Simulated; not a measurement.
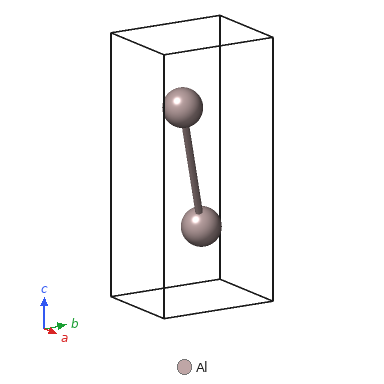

System: Al, space group P6_3/mmc (No. 194). The picture shows the conventional cell.

Structure:
```
CELL_PARAMETERS angstrom
2.85748 0.00000 0.00000
-1.42874 2.47465 0.00000
0.00000 0.00000 4.61038
ATOMIC_POSITIONS crystal
Al 0.33333 0.66667 0.25000
Al 0.66667 0.33333 0.75000
```

One of the inputs:
```
crystal:
  lattice:
    - [2.818862292, 0.0, 0.0]
    - [-1.409431146, 2.4412063546, 0.0]
    - [0.0, 0.0, 4.5480666785]
  atoms:
    - { symbol: Al, position: [0.3333333333, 0.6666666667, 0.25] }
    - { symbol: Al, position: [0.6666666667, 0.3333333333, 0.75] }
hamiltonian:
  xc: pbesol
  pseudopotentials:
    kind: paw
    paw:
      Al: "pseudopotentials/Al.paw"
basis:
  ecutwfc: 420
  fft_grid_basis: typed
kpoints:
  mp_grid: { grid: [14, 14, 8], shift: [0, 0, 0] }
magnetization:
  spin_polarized: false
scf:
  occupations: { method: fermi_dirac, width: 0.1 }
  lower_state_search: "off"
output:
  stress: true
```

Computed with an electronic-structure code: plane-wave DFT, scalar-relativistic PAW made under PBE with cores redone for the functional, no dispersion; the given relaxed cell is scaled uniformly, energy at zero smearing counts from the unscaled cell, pressure at the given Fermi-Dirac smearing is positive in compression. Level: PBEsol, no spin polarisation.

wave cutoff 420 eV; smearing width 0.1 eV; k mesh 14×14×8.

V(given) is 16.30 Å³/atom.

Predict the energy change per atom and pressure against V/V(given). The V/V(given) takes the values 0.88, 0.92, 0.96, 1.00, 1.04, 1.08, 1.12.

A third-order Birch–Murnaghan fit gives V0 = 16.29 Å³/atom, B0 = 79.3 GPa and B′ = 4.4. The energy change per atom is 72.43 meV at V/V(given) 0.88 and 47.78 meV at 1.12; the lowest computed point is at V/V(given) 1.00 (0.00 meV), and no other minimum shows. The pressure falls from 13.44 GPa at V/V(given) 0.88 to −6.92 GPa at 1.12, and changes sign near 1.00.

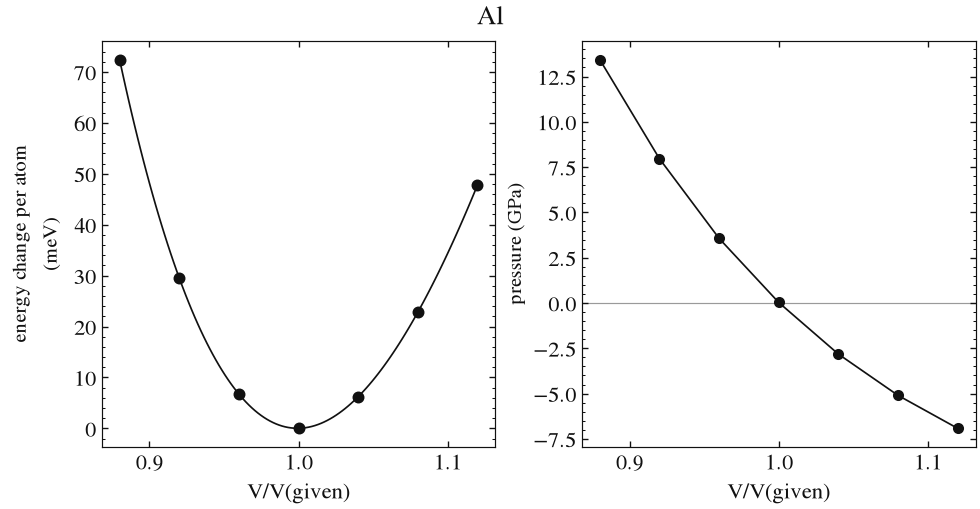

Timing: 7 timed runs behind this (PBEsol equation of state; inputs of 2 atoms) took 0.7 to 1.1 s of wall time each (median 0.83 s), on 2 threads (processor not recorded). The program was a development build.
